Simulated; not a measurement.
# Li: 5 runs along one coordinate

System: Li (P6₃/mmc, 2 atoms in the cell).
Method: DFT, LDA (PW92), plane waves (420 eV) with PAW, scalar-relativistic, no spin polarisation.

The 5 runs differ only in the geometry, by an even scaling of the cell at fixed fractional positions.

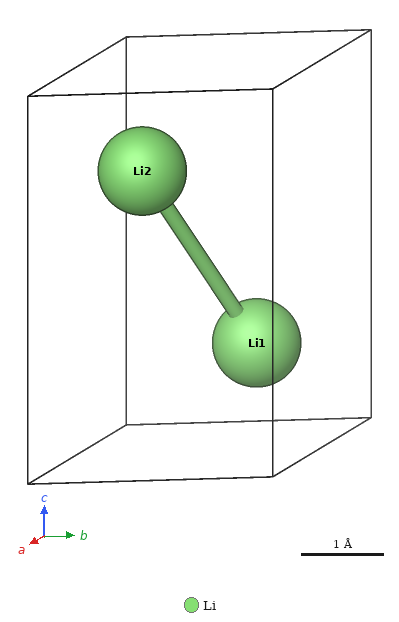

Figure 1. The structure of run 3 (ball-and-stick view of the cell of the calculation, seen slightly off an axis; atoms are numbered from 1 in the order of the input).

## Input of run 3
```yaml
crystal:
  lattice:
    - [3.0364521725, 0.0, 0.0]
    - [-1.5182260863, 2.6296447188, 0.0]
    - [0.0, 0.0, 4.9532977282]
  atoms:
    - { symbol: Li, position: [0.3333333333, 0.6666666667, 0.25] }
    - { symbol: Li, position: [0.6666666667, 0.3333333333, 0.75] }
hamiltonian:
  xc: lda
  pseudopotentials:
    kind: paw
    paw:
      Li: "pseudopotentials/Li.paw"
basis:
  ecutwfc: 420
  fft_grid_basis: typed
kpoints:
  mp_grid: { grid: [14, 14, 7], shift: [0, 0, 0] }
magnetization:
  spin_polarized: false
scf:
  occupations: { method: fermi_dirac, width: 0.1 }
  lower_state_search: "off"
output:
  stress: true
```

Run 2 differs from it as follows:
```diff
-    - [3.0364521725, 0.0, 0.0]
-    - [-1.5182260863, 2.6296447188, 0.0]
-    - [0.0, 0.0, 4.9532977282]
+    - [2.9565081202, 0.0, 0.0]
+    - [-1.4782540601, 2.5604111386, 0.0]
+    - [0.0, 0.0, 4.8228867516]
```

## Results, with one run withheld

```tsv
run	volume per atom (Å³)	free energy per atom, from the lowest run given (meV)	pressure (GPa)
1	17.494	4.59	1.40
2	18.254	?	?
3	19.776	0.00	−0.58
4	20.536	3.86	−1.04
5	21.297	9.74	−1.43
```

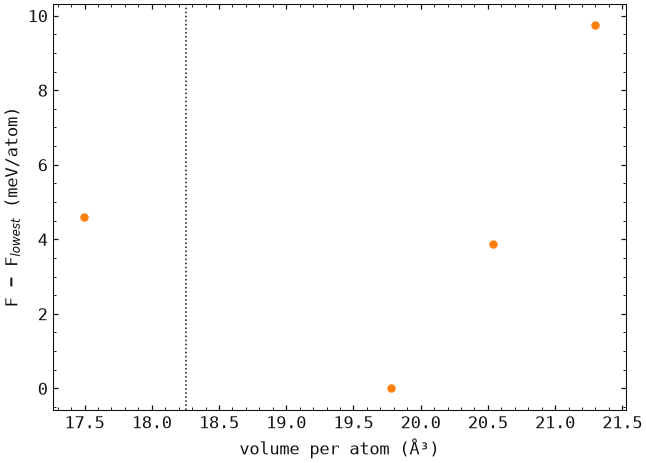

Figure 2. Free energy per atom of the runs given; the dotted line marks run 2.

Estimate the energy of run 2 from the others.

A quadratic polynomial in V^(−2/3) (the Birch–Murnaghan form), fitted to the 4 runs given, misses them by at most 0.03 meV per atom. With x = V^(−2/3) − 0.13716 Å⁻², it reads F = −0.33299 − 715.77 x + 1.0277e+05 x² (meV per atom). At run 2 it gives −0.25 meV per atom, and the run itself gives −0.13. The slope of the fit gives a pressure −dF/dV of 0.62 GPa there, and the run prints 0.62 GPa. The fit has its minimum at 18.959 Å³ per atom, where V d²F/dV² gives 15.3 GPa. Cell shape and fractional positions are held, so this is the stiffness under even scaling; the relaxed bulk modulus wasn't computed.

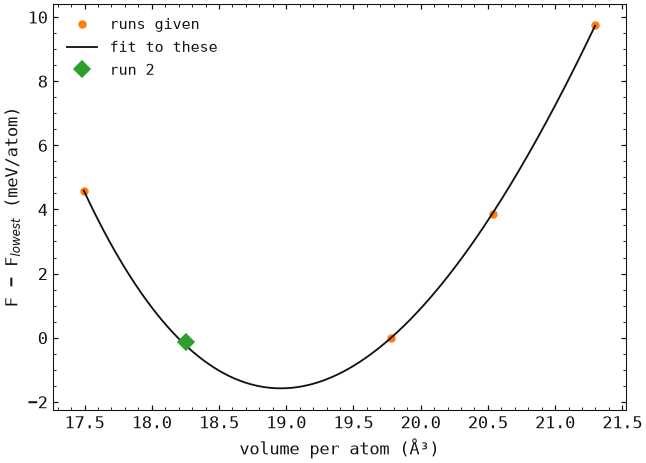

Figure 3. The fit and the withheld run.

## Output, shortened to warnings, some set-up lines, iterations and results (run 2)
```
Warning: [file] the record states the generating functional pbe (its physics header spells it `PBE`), which answers neither for hamiltonian.xc's functional nor for the lda family's — results may be inconsistent (PPs are generated against a specific XC)
Basis set: ecut = 420 eV, 701 PW (Γ)
Symmetry: 24 space group operations
k-points: 96 of 1372
Initial density: superposition of atomic densities (neutral atoms: chi_scale 0, normalization atom), corrected by the library's trained network
[...]
SCF iter   1: F=—  HF=-403.307886 eV  |F-HF|=—  |Δ(HF+E_count)|=         —  Δρ=4.72e-3  dr2=2.19e-3  ethr=1.77e-3  ⟨swp⟩=3.5  Hψ=4572  notcnv=0
SCF iter   2: F=—  HF=-403.300359 eV  |F-HF|=—  |Δ(HF+E_count)|=   7.53e-3  Δρ=2.11e-3  dr2=4.56e-4  ethr=3.66e-5  ⟨swp⟩=2.3  Hψ=1754  notcnv=0
SCF iter   3: F=—  HF=-403.299018 eV  |F-HF|=—  |Δ(HF+E_count)|=   1.34e-3  Δρ=1.50e-4  dr2=3.41e-6  ethr=7.59e-6  ⟨swp⟩=2.0  Hψ=965  notcnv=0
SCF iter   4: F=—  HF=-403.299023 eV  |F-HF|=—  |Δ(HF+E_count)|=   4.37e-6  Δρ=5.46e-6  dr2=7.73e-9  ethr=5.68e-8  ⟨swp⟩=1.8  Hψ=779  notcnv=0
SCF iter   5: F=-403.299023 eV  HF=-403.299023 eV  |F-HF|=4.83e-12  |Δ(HF+E_count)|=   9.41e-9  Δρ=1.81e-7  dr2=1.17e-11  ethr=1.29e-10  ⟨swp⟩=2.0  Hψ=798  notcnv=0
SCF iter   6: F=-403.299023 eV  HF=-403.299023 eV  |F-HF|=0.00e0  |Δ(HF+E_count)|=  1.71e-12  Δρ=8.89e-9  dr2=2.25e-14  ethr=1.00e-12  ⟨swp⟩=1.0  Hψ=1670  notcnv=0
SCF 1 converged in 6 iterations: F = -403.299023 eV  dr2 = 2.25e-14
SCF converged after 6 iterations
Free energy (F): -403.299023 eV
Harris-Foulkes:  -403.299023 eV  (|F-HF|=0.00e0)
Internal energy: -403.271274 eV  (E = F + TS)
E sigma→0 (E₀):  -403.285148 eV
Entropy (-TS):   -0.027748 eV (-13.874 meV/atom)
Fermi energy:    1.236634 eV
--- Per-component energies (eV) ---
  E_band       = -176.958050
  E_kinetic    = 43.083746
  E_local      = -257.058625  (includes V_loc(G=0)·N_el)
  E_nonlocal   = -66.082826
  E_hartree    = 75.925929
  E_xc         = -20.027000
  E_vxc        = -26.098399  (∫ρ·V_xc dr)
  E_paw        = -36.957848  (= ΣΔE_a)
  E_vpaw       = -22.653832  (= ΣTr[D̂ρ^β])
  E_aug_tail   = 0.000026  (compensation charges beyond the density's cutoff)
  E_ewald      = -142.154677
  E_smearing   = -0.027748  (= −TS)
  E_closure    = 0.000000  (closes the sum)
  Σ components = -403.299023   (vs F -403.299023, Δ=0.00e0)
--- Stress (GPa, compression-positive) ---
        0.594960      -0.000000       0.000000
        0.000000       0.594960      -0.000000
        0.000000      -0.000000       0.667091
  P = ⅓ Tr σ = 0.6190 GPa (6.190 kbar)
```

The program warns: the PAW datasets were made with another functional.

Timing: 5 timed runs behind this (inputs of 2 atoms) took 0.43 to 0.52 s of wall time each (median 0.46 s), on 2 threads of Intel Xeon 6975P-C (Granite Rapids). The hosts were shared, and the program was a development build.
